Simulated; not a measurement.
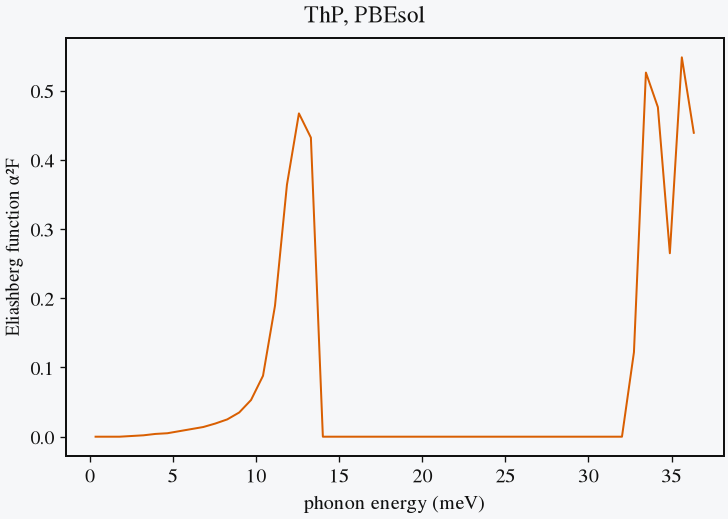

Calculation: plane-wave density functional theory, PAW datasets, Methfessel-Paxton smearing 0.2 eV: Eliashberg function alpha2F from a displaced supercell, averaged over each step of the axis. Level: PBEsol, no spin polarisation.

- PAW set: soft_2
- wave cutoff: 420 eV
- k mesh: 10×10×10
- supercell: (2, 2, 2)
- fine mesh: 20×20×20

Cell as given: a = 4.102 Å, b = 4.102 Å, c = 4.102 Å, α = 60.00°, β = 60.00°, γ = 60.00°; 2 atoms.

**Figure.** Eliashberg function α²F against phonon energy for ThP, space group Fm-3m (No. 225) (cell built by us, not taken from a database).

The strongest peak lies near 35.6 meV, with others near 12.6 and 33.5 meV; the spectrum ends near 36.7 meV.

Limits of the calculation: no spin-orbit coupling, which matters for these elements; not converged in the fine mesh; small supercell, couplings not converged in it.

Timing: the PBEsol phonon run behind this took 39 s (wall time) on 8 threads of Intel Xeon Platinum 8488C (Sapphire Rapids), with a peak memory of 2.2 GiB. The host was shared, and the program was a development build.
